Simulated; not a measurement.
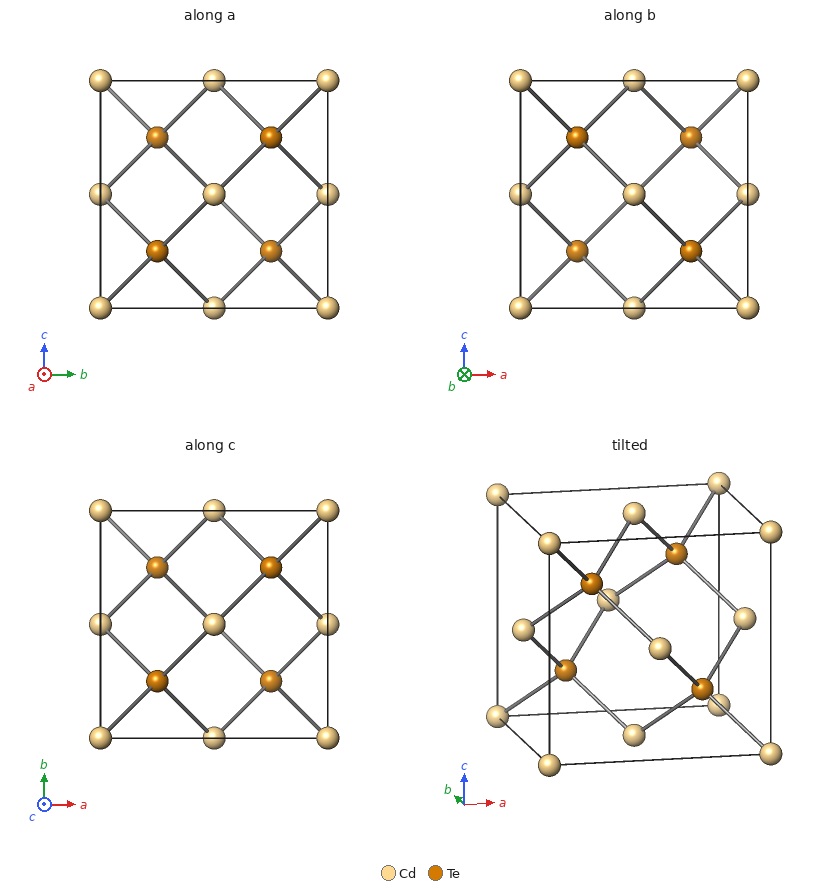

The structure above is drawn in ball-and-stick style and viewed along the a axis, along the b axis, along the c axis and slightly off an axis. The conventional unit cell is drawn as a box.

Lattice parameters: a = 6.5599 Å, b = 6.5599 Å, c = 6.5599 Å, α = 90.000°, β = 90.000°, γ = 90.000°.

Q: Reconstruct the structure as a CIF in P1 with every atom of the cell.

A:
```cif
data_structure
_symmetry_space_group_name_H-M 'P 1'
_symmetry_Int_Tables_number 1
_cell_length_a 6.5599
_cell_length_b 6.5599
_cell_length_c 6.5599
_cell_angle_alpha 90.000
_cell_angle_beta 90.000
_cell_angle_gamma 90.000
_cell_volume 282.29
loop_
_atom_site_label
_atom_site_type_symbol
_atom_site_fract_x
_atom_site_fract_y
_atom_site_fract_z
_atom_site_occupancy
Cd1 Cd 0.0000 0.0000 0.0000 1
Te1 Te 0.2500 0.2500 0.7500 1
Cd2 Cd 0.0000 0.5000 0.5000 1
Te2 Te 0.2500 0.7500 0.2500 1
Cd3 Cd 0.5000 0.0000 0.5000 1
Te3 Te 0.7500 0.2500 0.2500 1
Cd4 Cd 0.5000 0.5000 0.0000 1
Te4 Te 0.7500 0.7500 0.7500 1
```

The structure comes from a structure type filled with these elements by a generator (whether the compound takes this form wasn't checked). Earlier steps of the study may have refined or changed the cell and positions. A calculation with the program used it as input.
